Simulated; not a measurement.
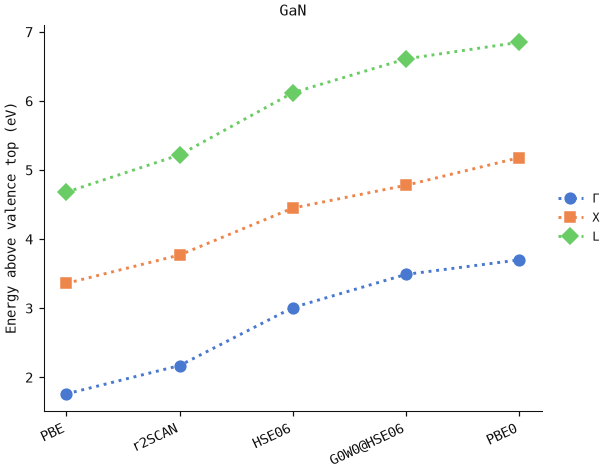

Lowest conduction level at each named k point, counted from the valence-band top at Γ, by several methods on one cell of zincblende GaN, space group F-43m, 2 atoms in the primitive cell, relaxed with r2SCAN; cubic a = 4.498 Å. All runs are without spin-orbit coupling and carry no moments. The cell is at 6 GPa in PBE.

| method | program | Γ (eV) | X (eV) | L (eV) |
| --- | --- | --- | --- | --- |
| PBE | unnamed code | 1.76 | 3.36 | 4.68 |
| r2SCAN | unnamed code | 2.17 | 3.77 | 5.22 |
| HSE06 | unnamed code | 3.01 | 4.45 | 6.12 |
| G0W0@HSE06 | unnamed code | 3.49 | 4.78 | 6.61 |
| PBE0 | unnamed code | 3.70 | 5.18 | 6.85 |

Q: One method is left out: G0W0@r2SCAN. Predict its row. It was run as: r2SCAN, built-in PAW set, 6×6×6 k mesh, 500 eV cutoff, fixed occupations, G0W0 with empty bands 124, screening cutoff 180 eV and frequency treatment contour deformation.

A: It starts from r2SCAN, whose row gives 2.17 eV at Γ. G0W0@r2SCAN gives 3.12 eV at Γ, 4.43 eV at X and 6.22 eV at L, which is +0.95 eV from r2SCAN at Γ.

Q: Does G0W0@r2SCAN shift these levels rigidly from r2SCAN?

A: The shifts are +0.95 eV at Γ, +0.66 eV at X and +1.00 eV at L: a spread of 0.33 eV on a mean of 0.87 eV, so one shift doesn't describe them. Over all 8 corrected points, named or not, the shifts from that run's own start go from +0.66 to +1.09 eV.

Q: How do the methods rank at Γ?

A: From low to high: PBE 1.76, r2SCAN 2.17, HSE06 3.01, G0W0@r2SCAN 3.12, G0W0@HSE06 3.49, PBE0 3.70 eV.

Settings. PBE: built-in PAW set, 10×10×10 k mesh, 420 eV cutoff, Fermi-Dirac smearing of 0.02 eV. r2SCAN: built-in PAW set, 10×10×10 k mesh, 500 eV cutoff, fixed occupations. HSE06: built-in PAW set, 6×6×6 k mesh, 420 eV cutoff, fixed occupations. G0W0@HSE06: HSE06, built-in PAW set, 6×6×6 k mesh, 420 eV cutoff, fixed occupations, G0W0 with empty bands 124, screening cutoff 180 eV and frequency treatment contour deformation. PBE0: built-in PAW set, 6×6×6 k mesh, 420 eV cutoff, fixed occupations.

These are six of the 14 methods that were run on this cell. The usual form of GaN is wurtzite. r2SCAN, HSE06, G0W0@r2SCAN, G0W0@HSE06 and PBE0: the PAW data sets were made with another functional. LDA, GGA and most meta-GGA functionals understate gaps. HSE06 and PBE0: the k mesh is thin for exact exchange. G0W0@r2SCAN and G0W0@HSE06: the filled d shell of Ga makes GW gaps converge slowly, so they lie under their value at the basis limit. G0W0@r2SCAN and G0W0@HSE06: the k mesh is thin for GW. The GW values are at finite bands, cutoffs and mesh, short of the basis limit.

Cost: 6 timed runs behind this (inputs of 2 atoms) took 8 s to 2.9 min of wall time each (median 26 s), on 2 to 4 threads of AMD EPYC 7R13 (Zen 3) or Arm Neoverse V1 (where recorded), plus one NVIDIA H100 GPU for 2 of the runs. Of these: PBE single point, 8 s on 2 threads; PBE0 single point, 13 s on 4 threads; r2SCAN single point, 15 s on 2 threads; HSE06 single point, 2.9 min on 2 threads. Launch command of the longest: `dft run input.yaml --threads 2 --pin off --max-ram 2211MiB --backend cpu --events-out ev --progress --plain --runs-dir out`. Each time covers all that its run computed. Some hosts were shared, so the times are rough. The program was a development build.
